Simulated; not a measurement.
System: rocksalt CdS, space group Fm-3m (No. 225), 2 atoms in the primitive cell, relaxed with r2SCAN; unstrained, cubic a = 5.454 Å. The cell is strained along z with the other two lengths held; symmetry fixes the atoms. Points keep the names of the unstrained cell; those that the strain makes unlike carry their directions on the cubic axes x, y, z. r2SCAN, built-in PAW set, no spin polarisation, no spin-orbit coupling, 8×8×8 k mesh, 500 eV cutoff, fixed occupations.

At 0 % the lowest conduction levels at the points plotted lie 0.75 eV (X [001]), 0.75 eV (X [100]/[010]) and 1.60 eV (Γ) above the valence top at L.

How does each level move from −1.62 % to 0 %?

Answer. X [001] rises by 0.10 eV, X [100]/[010] stays within 0.02 eV and Γ falls by 0.04 eV. Unstrained, the X points are equivalent. At −1.62 % the lowest conduction level is 0.65 eV at X [001] and 0.74 eV at X [100]/[010] above the valence top, a splitting of 0.08 eV, or 52 meV for each 1 % of strain on average.

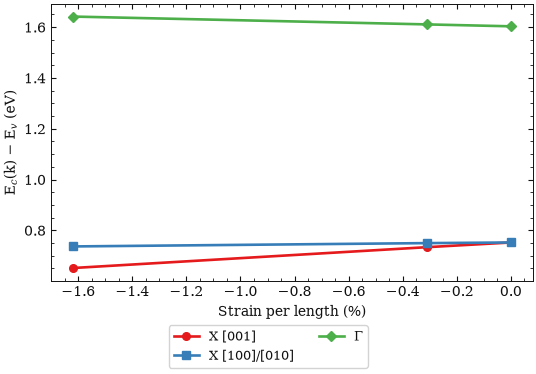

Lowest conduction level at each named k point, counted from the valence-band top at L.

| strain | X [001] (eV) | X [100]/[010] (eV) | Γ (eV) |
| --- | --- | --- | --- |
| −1.62 % | 0.65 | 0.74 | 1.64 |
| −0.31 % | 0.73 | 0.75 | 1.61 |
| 0 % | 0.75 | 0.75 | 1.60 |

The strain splits the twofold valence top at L, and levels count from its highest part. The PAW data sets were made with another functional. LDA, GGA and most meta-GGA functionals understate gaps. The usual form of CdS is wurtzite or zincblende.

Timing: 3 timed runs behind this (r2SCAN single point; inputs of 2 atoms) took 1.8 to 3.8 s of wall time each, on 2 to 4 threads (processor not recorded). Launch command of the longest: `dft run input.yaml --threads 4 --pin off --max-ram 3686MiB --backend cpu --events-out ev --progress --plain --runs-dir out`. The program was a development build.
